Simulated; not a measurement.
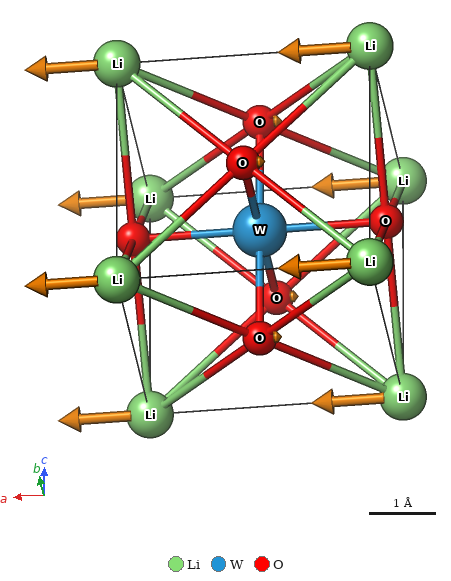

Normal modes of a crystal of LiWO$_{3}$ (a generated structure), space group Pm-3m (No. 221), at the zone centre. The optical levels lie at 190i (×3), 300 (×3), 351 (×3), 668 (×3) cm⁻¹. One mode is drawn. The orange arrows are the displacements of the atoms (eigenvector over the root of the mass), of arbitrary overall length and sign. A ball-and-stick model of the cell of the calculation, seen from a free direction.

Method: DFT PBE, scalar-relativistic, plane waves, PAW. (plane-wave cutoff 420 eV; k-point mesh 10 × 10 × 10; occupations fermi dirac; smearing width 0.15 eV; no spin polarisation)

The frequencies depend somewhat on the k-mesh and the smearing.

Which of these frequencies is the drawn mode's?

The level at 190i cm⁻¹. This is the T₁u mode (triply degenerate; one member of the set is drawn), the lowest optical level, infrared-active by symmetry. The W atoms hardly move; the Li sublattice moves against the O sublattice, along a; the kinetic energy is shared as Li 93 %, O 6 %, W 1 %. The crystal is a metal, so free carriers screen the infrared response. The frequency is imaginary, so the structure is unstable against this distortion. Freezing in the drawn pattern lowers the space group from Pm-3m to P4mm (No. 99).

Limits of the set-up: an odd number of electrons was run without spin polarisation, which fails if the electron would localise.

The PBE phonon run behind this took 2.2 min of wall time on one thread (processor not recorded). The program was a development build.
